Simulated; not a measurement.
Run report: B9H2SN9, nudged elastic band (part 1 of 3)

B9H2SN9 (slab, 21 atoms in the cell), computed with DFT PBE-D3(BJ), scalar-relativistic, plane waves, PAW, no spin polarisation.

It belongs to a series of runs on one base structure; here: band between the two ends. Figures and captions count atoms from 1; the log counts them from 0 in places.

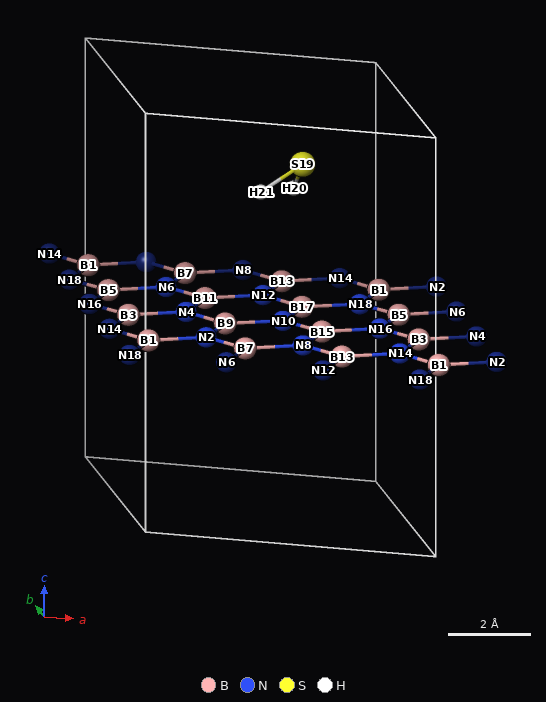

The structure as given in the input (ball-and-stick view of the cell of the calculation, with the vacuum cut short, seen slightly off an axis; neighbours outside the cell are drawn fainter; atoms are numbered from 1 in the order of the input).

## Key numbers

- outcome: converged
- highest image above the start: 1.541 eV
- highest image above the end: 0.099 eV
- electrons treated: 80
- hardware: 1 thread of AMD EPYC (Zen 3), 24 GiB of memory available, shared host
- wall time: 16 min
- peak memory: 1.2 GiB

## The input
```yaml
crystal:
  lattice:
    - [7.53, 0.0, 0.0]
    - [-3.765, 6.521171, 0.0]
    - [0.0, 0.0, 13.0]
  atoms:
    - { symbol: B, position: [0.01136621, 0.00580643, 0.06316084] }
    - { symbol: "N", position: [0.23361436, 0.11707388, 0.06351792] }
    - { symbol: B, position: [0.01131886, 0.3393816, 0.0640578] }
    - { symbol: "N", position: [0.23364718, 0.45043021, 0.06416895] }
    - { symbol: B, position: [0.01129287, 0.67261477, 0.06332374] }
    - { symbol: "N", position: [0.23360882, 0.78373292, 0.0637834] }
    - { symbol: B, position: [0.34469491, 0.0059202, 0.06361621] }
    - { symbol: "N", position: [0.56694752, 0.11709953, 0.06377049] }
    - { symbol: B, position: [0.34477758, 0.33927414, 0.06325492] }
    - { symbol: "N", position: [0.56689675, 0.45036719, 0.06263898] }
    - { symbol: B, position: [0.34462193, 0.67265317, 0.06389709] }
    - { symbol: "N", position: [0.56702318, 0.78376521, 0.06393262] }
    - { symbol: B, position: [0.67808082, 0.00611195, 0.06363687] }
    - { symbol: "N", position: [0.90026691, 0.11704469, 0.06404786] }
    - { symbol: B, position: [0.67813757, 0.33940397, 0.06336885] }
    - { symbol: "N", position: [0.9002753, 0.45041401, 0.0635932] }
    - { symbol: B, position: [0.67829344, 0.67253521, 0.06286316] }
    - { symbol: "N", position: [0.90032531, 0.78378194, 0.06213358] }
    - { symbol: S, position: [0.68075042, 0.67247704, 0.34104751] }
    - { symbol: H, position: [0.67833391, 0.80930132, 0.27456144] }
    - { symbol: H, position: [0.50499825, 0.51951831, 0.30085578] }
basis:
  ecutwfc: 420.0
kpoints:
  mp_grid: { grid: [2, 2, 1] }
hamiltonian:
  xc: pbe
  dispersion: d3bj
scf:
  occupations: { method: gaussian, width: 0.02 }
  lower_state_search: "off"
neb:
  images: 5
  f_tol: 0.05
  initial_path: idpp
  max_iterations: 46
  optimiser: lbfgs
  final_atoms:
    - { symbol: B, position: [-0.00092672, -0.00464152, 0.0665643] }
    - { symbol: "N", position: [0.22174679, 0.10894273, 0.05984064] }
    - { symbol: B, position: [-0.00134078, 0.33200199, 0.06480278] }
    - { symbol: "N", position: [0.22183265, 0.44282163, 0.06761697] }
    - { symbol: B, position: [-0.00212243, 0.66530812, 0.06493443] }
    - { symbol: "N", position: [0.22147977, 0.77547381, 0.06108782] }
    - { symbol: B, position: [0.33234657, -0.00160285, 0.06071976] }
    - { symbol: "N", position: [0.55527923, 0.10922447, 0.06029301] }
    - { symbol: B, position: [0.33539529, 0.33164616, 0.06597148] }
    - { symbol: "N", position: [0.5540585, 0.44062445, 0.07181716] }
    - { symbol: B, position: [0.32539728, 0.66149482, 0.07191072] }
    - { symbol: "N", position: [0.55093869, 0.77986073, 0.10067309] }
    - { symbol: B, position: [0.66935991, 0.00534272, 0.07089287] }
    - { symbol: "N", position: [0.88792723, 0.10893893, 0.06697002] }
    - { symbol: B, position: [0.66539533, 0.33288982, 0.06418164] }
    - { symbol: "N", position: [0.88823012, 0.44247683, 0.06493957] }
    - { symbol: B, position: [0.6737568, 0.65619372, 0.11265435] }
    - { symbol: "N", position: [0.89020934, 0.77667566, 0.07271389] }
    - { symbol: S, position: [0.70143407, 0.65183617, 0.26734057] }
    - { symbol: H, position: [0.54200549, 0.7958399, 0.18062724] }
    - { symbol: H, position: [0.50948607, 0.49669834, 0.28729391] }
  order_check: true
```

Run as:
```bash
dft run input.yaml --threads 1 --pin off --max-ram 3072MiB --backend cpu --events-out ev --progress --plain --runs-dir out
```

## What the program printed
```
Warning: neb: disabling space-group detection — the band's intermediate images generally break the endpoint symmetry, so no spatial operation reduces the k-mesh or symmetrises the density, except that a semilocal band can use its path's symmetry ahead of convergence; time reversal is kept, so that k and −k are solved as one point where they differ and the mesh holds both, and exact exchange and, on two spinor components, a DFT+U term hold to it where the run has them: on two components no moment then forms, and a state that bears one, which a typed moment (crystal.atoms[].spin; refused beside efield: under a hybrid functional) reaches, can lie lower, under hf by electronvolts; crystal.symmetry.detect: false (a key that needs symmetry detection or time reversal refuses this as the deck is read) with time_reversal: false beside it drops time reversal too
Engine: dft, x86_64-unknown-linux-gnu
Pseudopotentials: kind: paw
Pseudopotential: B, paw, valence charge 3, recommended cutoff 420 eV (normal), B.paw
Pseudopotential: N, paw, valence charge 5, recommended cutoff 420 eV (normal), N.paw
Pseudopotential: S, paw, valence charge 6, recommended cutoff 420 eV (normal), S.paw
Pseudopotential: H, paw, valence charge 1, recommended cutoff 420 eV (normal), H.paw
Functional definition: PBE
  parameter kappa = 0.804
  parameter beta = 0.06672455060314922
  exchange = pbe_x(kappa = kappa, mu = beta*pi^2/3)
  correlation = pbe_c(beta = beta)
NEB image 0
Crystal: 21 atoms, lattice volume = 638.357 Å³
Basis set: ecut = 420 eV, 12523 PW (Γ), exchange–correlation on 108×108×180 points (8 copies of the dense FFT grid, shifted against one another)
Bands: 61, of which v1, the nominal top of the filled ones, is band 40 counted from 1 (39 counted from 0)
Symmetry: 1 space group operations
k-points: 4
Non-local potential: B, projectors of the file, l = 0: 2, l = 1: 2, l = 2: 1
Non-local potential: N, projectors of the file, l = 0: 2, l = 1: 2, l = 2: 1
Non-local potential: S, projectors of the file, l = 0: 2, l = 1: 2, l = 2: 2
Non-local potential: H, projectors of the file, l = 0: 2, l = 1: 1
PAW form: soft (Blöchl's): semilocal exchange-correlation on the pseudo side does not see the compensation charge
PAW one-centre angular grid: B, 110 points (default); XC on 64 Gauss nodes
PAW one-centre angular grid: N, 110 points (default); XC on 64 Gauss nodes
PAW one-centre angular grid: S, 110 points (default); XC on 64 Gauss nodes
PAW one-centre angular grid: H, 110 points (default); XC on 64 Gauss nodes
Initial density: superposition of atomic densities (neutral atoms: chi_scale 0, normalization atom), corrected by the library's trained network
Initial wavefunctions: pseudopotential atomic-orbital guess
Functional: x = pbe(κ = 0.804, μ = 0.2195149727645171), c = pbe(β = 0.06672455060314922)
SCF iter   1: F=—  HF=-5817.518045 eV  |F-HF|=—  |Δ(HF+E_count)|=         —  Δρ=2.33e-3  dr2=2.80e-2  ethr=1.77e-3  ⟨swp⟩=12.5  Hψ=1702  notcnv=0  defer=21
preconditioner: auto → Resta (q_TF=auto, 1.930 Å⁻¹)  ε∞=1.9  [insulator: Δε(μ)=4.225 eV  Ē_g=13.715 eV  σ=0.020 eV  W_gap=1.00  n_scr=84 (ndim 8)  ℏωp=13.1 eV  f_vac=0.628  D(μ)=0.00/eV (n_scr^D=0)  ε∞_Penn≈1.9  vacuum switching on, ρ_ref=1.4e-2 e/Å³]
SCF iter   2: F=—  HF=-5817.519477 eV  |F-HF|=—  |Δ(HF+E_count)|=   1.43e-3  Δρ=1.12e-3  dr2=5.05e-3  ethr=3.50e-5  ⟨swp⟩=3.0  Hψ=448  notcnv=0  defer=55
SCF iter   3: F=—  HF=-5817.522422 eV  |F-HF|=—  |Δ(HF+E_count)|=   2.94e-3  Δρ=2.93e-4  dr2=4.95e-4  ethr=6.31e-6  ⟨swp⟩=3.0  Hψ=341  notcnv=0  defer=55
SCF iter   4: F=—  HF=-5817.522986 eV  |F-HF|=—  |Δ(HF+E_count)|=   5.64e-4  Δρ=8.79e-5  dr2=4.91e-5  ethr=6.19e-7  ⟨swp⟩=3.0  Hψ=403  notcnv=0  defer=55
SCF iter   5: F=—  HF=-5817.522921 eV  |F-HF|=—  |Δ(HF+E_count)|=   6.56e-5  Δρ=2.89e-5  dr2=4.36e-6  ethr=6.13e-8  ⟨swp⟩=2.0  Hψ=429  notcnv=0  defer=55
SCF iter   6: F=—  HF=-5817.522923 eV  |F-HF|=—  |Δ(HF+E_count)|=   2.03e-6  Δρ=6.99e-6  dr2=2.88e-7  ethr=5.46e-9  ⟨swp⟩=2.0  Hψ=313  notcnv=0  defer=55
SCF iter   7: F=-5817.522923 eV  HF=-5817.522923 eV  |F-HF|=1.71e-8  |Δ(HF+E_count)|=   2.00e-7  Δρ=1.89e-6  dr2=1.70e-8  ethr=1.25e-10  ⟨swp⟩=5.0  Hψ=745  notcnv=0
SCF 1 converged in 7 iterations: F = -5817.522923 eV  dr2 = 1.70e-8
  greatest PAW one-centre occupation: 0.861 electrons in one spin orbital (limit 2), on the S atom at site 18 (counted from 0), in its partial waves of l = 0
NSCF: frozen V_eff on 4 k-points
NEB image 6
SCF iter   1: F=—  HF=-5816.122926 eV  |F-HF|=—  |Δ(HF+E_count)|=         —  Δρ=3.27e-3  dr2=1.51e-1  ethr=1.77e-3  ⟨swp⟩=11.0  Hψ=1615  notcnv=0  defer=36
preconditioner: auto → Resta (q_TF=auto, 1.930 Å⁻¹)  ε∞=1.9  [insulator: Δε(μ)=3.948 eV  Ē_g=13.931 eV  σ=0.020 eV  W_gap=1.00  n_scr=84 (ndim 8)  ℏωp=13.1 eV  f_vac=0.646  D(μ)=0.00/eV (n_scr^D=0)  ε∞_Penn≈1.9  vacuum switching on, ρ_ref=1.4e-2 e/Å³]
SCF iter   2: F=—  HF=-5816.081295 eV  |F-HF|=—  |Δ(HF+E_count)|=   4.16e-2  Δρ=1.52e-3  dr2=1.31e-2  ethr=1.89e-4  ⟨swp⟩=3.2  Hψ=383  notcnv=0  defer=59
SCF iter   3: F=—  HF=-5816.080412 eV  |F-HF|=—  |Δ(HF+E_count)|=   8.83e-4  Δρ=5.93e-4  dr2=2.04e-3  ethr=1.64e-5  ⟨swp⟩=2.8  Hψ=341  notcnv=0  defer=59
SCF iter   4: F=—  HF=-5816.080991 eV  |F-HF|=—  |Δ(HF+E_count)|=   5.79e-4  Δρ=2.16e-4  dr2=2.77e-4  ethr=2.55e-6  ⟨swp⟩=3.0  Hψ=343  notcnv=0  defer=59
SCF iter   5: F=—  HF=-5816.081041 eV  |F-HF|=—  |Δ(HF+E_count)|=   5.05e-5  Δρ=6.07e-5  dr2=1.77e-5  ethr=3.47e-7  ⟨swp⟩=2.2  Hψ=371  notcnv=0  defer=59
SCF iter   6: F=—  HF=-5816.080947 eV  |F-HF|=—  |Δ(HF+E_count)|=   9.42e-5  Δρ=2.06e-5  dr2=2.21e-6  ethr=2.21e-8  ⟨swp⟩=2.2  Hψ=401  notcnv=0  defer=59
SCF iter   7: F=—  HF=-5816.080948 eV  |F-HF|=—  |Δ(HF+E_count)|=   5.56e-7  Δρ=5.33e-6  dr2=1.42e-7  ethr=2.76e-9  ⟨swp⟩=2.0  Hψ=345  notcnv=0  defer=59
SCF iter   8: F=-5816.080948 eV  HF=-5816.080948 eV  |F-HF|=2.38e-8  |Δ(HF+E_count)|=   1.33e-7  Δρ=1.63e-6  dr2=1.17e-8  ethr=1.25e-10  ⟨swp⟩=4.0  Hψ=740  notcnv=0
SCF 2 converged in 8 iterations: F = -5816.080948 eV  dr2 = 1.17e-8
  greatest PAW one-centre occupation: 0.860 electrons in one spin orbital (limit 2), on the S atom at site 18 (counted from 0), in its partial waves of l = 0
NSCF: frozen V_eff on 4 k-points
NEB end point (image 0): max|allowed force component| = 5.607e-3 eV/Å (the criterion of neb.relax_end_points is 1.000e-2)
NEB end point (image 6): max|allowed force component| = 1.727e-2 eV/Å (the criterion of neb.relax_end_points is 1.000e-2)
NEB image 1
SCF iter   1: F=—  HF=-5817.153466 eV  |F-HF|=—  |Δ(HF+E_count)|=         —  Δρ=2.33e-3  dr2=2.55e-2  ethr=1.77e-3  ⟨swp⟩=10.5  Hψ=1539  notcnv=0  defer=39
preconditioner: auto → Resta (q_TF=auto, 1.930 Å⁻¹)  ε∞=1.9  [insulator: Δε(μ)=3.925 eV  Ē_g=13.660 eV  σ=0.020 eV  W_gap=1.00  n_scr=84 (ndim 8)  ℏωp=13.1 eV  f_vac=0.629  D(μ)=0.00/eV (n_scr^D=0)  ε∞_Penn≈1.9  vacuum switching on, ρ_ref=1.4e-2 e/Å³]
[...]
  greatest PAW one-centre occupation: 0.859 electrons in one spin orbital (limit 2), on the S atom at site 18 (counted from 0), in its partial waves of l = 0
NEB image 2
preconditioner: auto → Resta (q_TF=auto, 1.930 Å⁻¹)  ε∞=1.9  [insulator: Δε(μ)=3.169 eV  Ē_g=13.612 eV  σ=0.020 eV  W_gap=1.00  n_scr=84 (ndim 8)  ℏωp=13.1 eV  f_vac=0.630  D(μ)=0.00/eV (n_scr^D=0)  ε∞_Penn≈1.9  vacuum switching on, ρ_ref=1.3e-2 e/Å³]
NEB image 3
preconditioner: auto → Resta (q_TF=auto, 1.930 Å⁻¹)  ε∞=1.9  [insulator: Δε(μ)=2.612 eV  Ē_g=13.574 eV  σ=0.020 eV  W_gap=1.00  n_scr=84 (ndim 8)  ℏωp=13.1 eV  f_vac=0.632  D(μ)=0.00/eV (n_scr^D=0)  ε∞_Penn≈1.9  vacuum switching on, ρ_ref=1.3e-2 e/Å³]
  greatest PAW one-centre occupation: 0.863 electrons in one spin orbital (limit 2), on the S atom at site 18 (counted from 0), in its partial waves of l = 0
NEB image 4
preconditioner: auto → Resta (q_TF=auto, 1.930 Å⁻¹)  ε∞=1.9  [insulator: Δε(μ)=2.660 eV  Ē_g=13.638 eV  σ=0.020 eV  W_gap=1.00  n_scr=84 (ndim 8)  ℏωp=13.1 eV  f_vac=0.635  D(μ)=0.00/eV (n_scr^D=0)  ε∞_Penn≈1.9  vacuum switching on, ρ_ref=1.3e-2 e/Å³]
  greatest PAW one-centre occupation: 0.864 electrons in one spin orbital (limit 2), on the S atom at site 18 (counted from 0), in its partial waves of l = 0
NEB image 5
preconditioner: auto → Resta (q_TF=auto, 1.930 Å⁻¹)  ε∞=1.9  [insulator: Δε(μ)=3.280 eV  Ē_g=13.767 eV  σ=0.020 eV  W_gap=1.00  n_scr=84 (ndim 8)  ℏωp=13.1 eV  f_vac=0.639  D(μ)=0.00/eV (n_scr^D=0)  ε∞_Penn≈1.9  vacuum switching on, ρ_ref=1.4e-2 e/Å³]
  greatest PAW one-centre occupation: 0.862 electrons in one spin orbital (limit 2), on the S atom at site 18 (counted from 0), in its partial waves of l = 0
NEB iter   1: max|band force component| = 2.693e0 eV/Å  barrier→ = 2.5589 eV  barrier← = 1.1170 eV  Δτ_max = 0.0557 Å  (51 SCF iters)
NEB image 1
Initial density: handed on by an earlier stage of this run
Initial wavefunctions: those handed on with the density
preconditioner: auto → Resta (q_TF=auto, 1.930 Å⁻¹)  ε∞=1.9  [insulator: Δε(μ)=4.207 eV  Ē_g=13.706 eV  σ=0.020 eV  W_gap=1.00  n_scr=84 (ndim 8)  ℏωp=13.1 eV  f_vac=0.632  D(μ)=0.00/eV (n_scr^D=0)  ε∞_Penn≈1.9  vacuum switching on, ρ_ref=1.4e-2 e/Å³]
NEB image 2
preconditioner: auto → Resta (q_TF=auto, 1.930 Å⁻¹)  ε∞=1.9  [insulator: Δε(μ)=3.678 eV  Ē_g=13.649 eV  σ=0.020 eV  W_gap=1.00  n_scr=84 (ndim 8)  ℏωp=13.1 eV  f_vac=0.633  D(μ)=0.00/eV (n_scr^D=0)  ε∞_Penn≈1.9  vacuum switching on, ρ_ref=1.4e-2 e/Å³]
NEB image 3
preconditioner: auto → Resta (q_TF=auto, 1.930 Å⁻¹)  ε∞=1.9  [insulator: Δε(μ)=3.117 eV  Ē_g=13.630 eV  σ=0.020 eV  W_gap=1.00  n_scr=84 (ndim 8)  ℏωp=13.1 eV  f_vac=0.636  D(μ)=0.00/eV (n_scr^D=0)  ε∞_Penn≈1.9  vacuum switching on, ρ_ref=1.3e-2 e/Å³]
NEB image 4
preconditioner: auto → Resta (q_TF=auto, 1.930 Å⁻¹)  ε∞=1.9  [insulator: Δε(μ)=2.756 eV  Ē_g=13.669 eV  σ=0.020 eV  W_gap=1.00  n_scr=84 (ndim 8)  ℏωp=13.1 eV  f_vac=0.638  D(μ)=0.00/eV (n_scr^D=0)  ε∞_Penn≈1.9  vacuum switching on, ρ_ref=1.4e-2 e/Å³]
```
